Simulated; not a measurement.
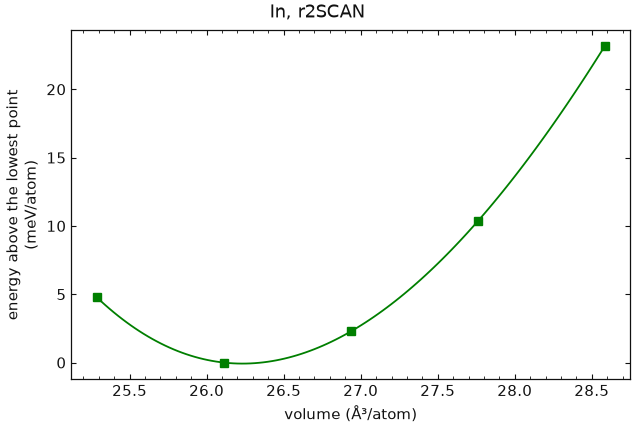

The plot gives the computed energy above the lowest point against volume for In, space group Fm-3m (No. 225) (one of a set of cubic test structures, which need not be the stable phase).

Computed with a development build: equation of state of a cubic crystal from periodic Kohn-Sham density functional theory without spin, third-order Birch-Murnaghan fit to the free energies; pressure corrected for the finite basis. Level: r2SCAN.

```csv
setting,value
structure type,fcc
atoms in cell,1
space group number,225
lattice centring,face-centred primitive
k mesh,12×12×12
occupation method,Fermi–Dirac
occupation width,0.1 eV
wave cutoff,870 eV
datasets,hand-made PAW
density tolerance,1e-09 eV
bands,15
density cutoff ratio,4
search for lower states,default
xc grid level,2
```

From this curve and the settings, what does the calculation give for the pressure at the same points?

The pressure falls from 1.709 GPa at volume 25.29 Å³/atom to −2.893 GPa at 28.58 Å³/atom, and changes sign near 26.24 Å³/atom.

```json
{"volume (Å³/atom)": "25.29", "pressure (GPa)": "1.709"}
{"volume (Å³/atom)": "26.11", "pressure (GPa)": "0.200"}
{"volume (Å³/atom)": "26.94", "pressure (GPa)": "-1.042"}
{"volume (Å³/atom)": "27.76", "pressure (GPa)": "-2.061"}
{"volume (Å³/atom)": "28.58", "pressure (GPa)": "-2.893"}
```

Keep in mind: cubic model structure, not the ambient form; modest k-mesh, values are not fully converged in k.
